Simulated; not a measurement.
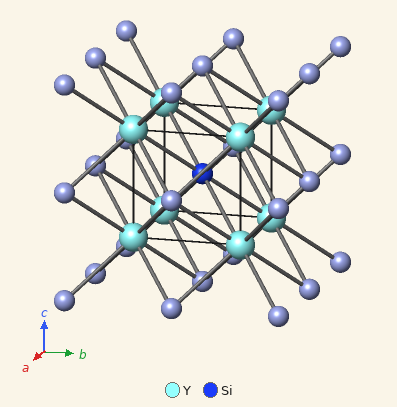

Shown here is a ball-and-stick view of the crystal, taken slightly off an axis. The parallelepiped is the conventional unit cell. Neighbours across the faces are drawn wherever a bond reaches them, in fainter colours.

YSi, caesium chloride (CsCl, B2) type, space group Pm-3m (No. 221), a = 3.540 Å, b = 3.540 Å, c = 3.540 Å, α = 90.00°, β = 90.00°, γ = 90.00°. The structure was taken from a structure type filled with these elements by a generator (whether the compound takes this form wasn't checked). The cell was then set to another volume. The program was used for an electronic-structure calculation on it.

This one geometry was computed with an electronic-structure code (DFT, plane waves, PAW) at five levels of theory: PBE, PBEsol, PBE with spin-orbit coupling, r2SCAN and LDA.

**Which level gives the highest pressure at this volume, and what does that say about its equilibrium volume?**

Highest: PBE (0.0 GPa), PBE with spin-orbit coupling (0.0 GPa) and r2SCAN (0.4 GPa), which points to the largest equilibrium volume. Lowest, with the smallest volume: LDA (-4.7 GPa). Levels within 0.5 GPa of each other can't be told apart.

**How does the band gap change with the level of theory?**

All levels give a metal.

**Collect the results in a table.**

| level | cutoff (eV) | k-mesh of the run's cell | gap (eV) | pressure (GPa) |
| --- | --- | --- | --- | --- |
| PBE | 420 | 10×10×10 | metal | 0.0 |
| PBEsol | 420 | 10×10×10 | metal | -2.7 |
| PBE with spin-orbit coupling | 420 | 10×10×10 | metal | 0.0 |
| r2SCAN | 500 | 10×10×10 | metal | 0.4 |
| LDA | 420 | 10×10×10 | metal | -4.7 |

Gaps are taken on the k-mesh, the band path or extra points of each run.

Wall time of the runs with 2 atoms in the input: PBE single point, 0.86 s; LDA single point, 1.1 s; PBEsol single point, 1.1 s; r2SCAN single point, 3.1 s; PBE single point with spin-orbit coupling, 7 s. They ran on 2 threads of Arm Neoverse V2. Launch command: `dft run input.yaml --threads 2 --pin off --max-ram 2662MiB --backend cpu --events-out ev --progress --plain --runs-dir out`. The times give a sense of scale, and aren't a controlled comparison. The hosts were shared, so the times are rough. The program was a development build.
